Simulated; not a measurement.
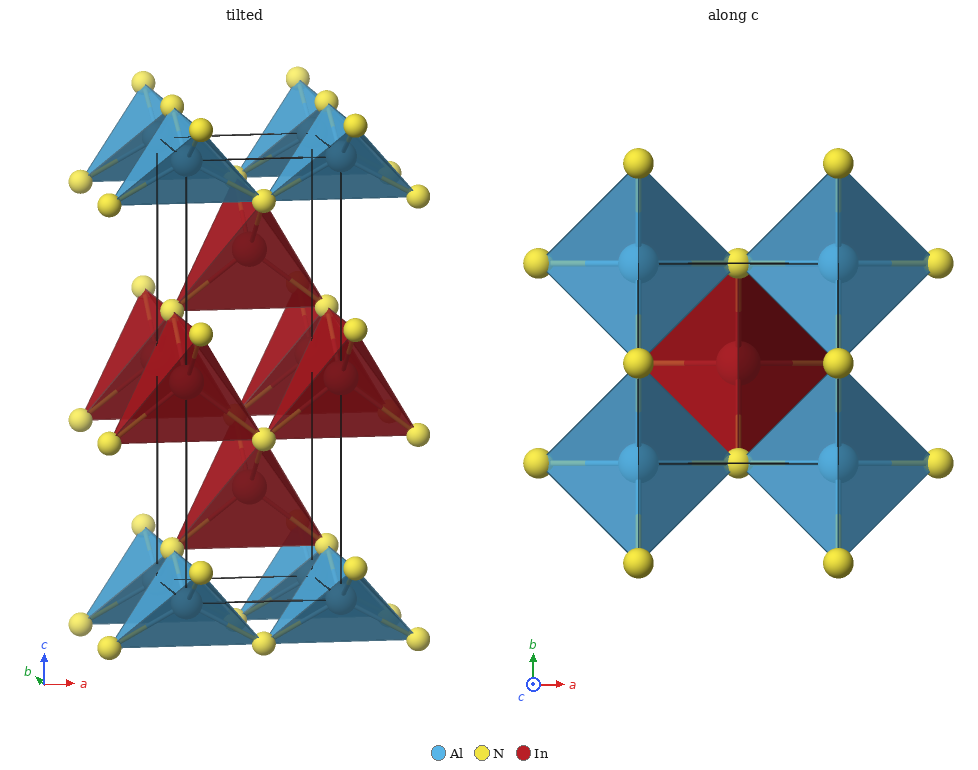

Crystal structure, polyhedral style, seen slightly off an axis and along the c axis. One conventional unit cell is framed, with atoms on its boundary repeated. A few atoms beyond the faces are included.

AlIn₃N₄, space group P-4m2 (No. 115), a = 3.410 Å, b = 3.410 Å, c = 9.725 Å, α = 90.00°, β = 90.00°, γ = 90.00°. The structure was taken from a structure type filled with these elements by a generator (whether the compound takes this form wasn't checked). Earlier steps of the study, as a rule a relaxation of our own, may have changed the cell and positions, so they can lie some per cent off the listed ones. It was the input of a calculation with the program.

This one geometry was computed with an electronic-structure code (DFT, plane waves, PAW) at five levels of theory: PBE with spin-orbit coupling, PBE0, r2SCAN, PBE and HSE06. It was relaxed beforehand with r2SCAN.

### Which level gives the highest pressure at this volume, and what does that say about its equilibrium volume?

Highest: PBE with spin-orbit coupling (4.0 GPa) and PBE (4.0 GPa), which points to the largest equilibrium volume. Lowest, with the smallest volume: PBE0 (-1.4 GPa) and HSE06 (-1.3 GPa). Levels within 0.5 GPa of each other can't be told apart.

### How does the band gap change with the level of theory?

PBE: a gap of 0.25 eV, direct; PBE with spin-orbit coupling: a gap of 0.25 eV, direct; r2SCAN: a gap of 0.56 eV, direct; HSE06: a gap of 1.23 eV, direct; PBE0: a gap of 1.90 eV, direct.

### Collect the results in a table.

| level | cutoff (eV) | k-mesh of the run's cell | gap (eV) | pressure (GPa) |
| --- | --- | --- | --- | --- |
| PBE with spin-orbit coupling | 420 | 8×8×4 | 0.25 | 4.0 |
| PBE0 | 420 | 4×4×2 | 1.90 | -1.4 |
| r2SCAN | 500 | 8×8×4 | 0.56 | 0.0 |
| PBE | 420 | 8×8×4 | 0.25 | 4.0 |
| HSE06 | 420 | 4×4×2 | 1.23 | -1.3 |

Gaps are taken on the k-mesh, the band path or extra points of each run.

Cost: 5 timed runs behind this (inputs of 8 atoms) needed 4.5 to 35 s of wall time each (median 21 s), on 4 threads of Intel Xeon 6975P-C (Granite Rapids). Among them: PBE band structure, 4.5 s; r2SCAN single point, 6.3 s; HSE06 single point, 33 s; PBE0 single point, 35 s. Launch command: `dft run input.yaml --threads 4 --pin off --max-ram 6451MiB --backend cpu --events-out ev --progress --plain --runs-dir out`. The times give a sense of scale, and aren't a controlled comparison. The hosts were shared with other jobs. The program was a development build.
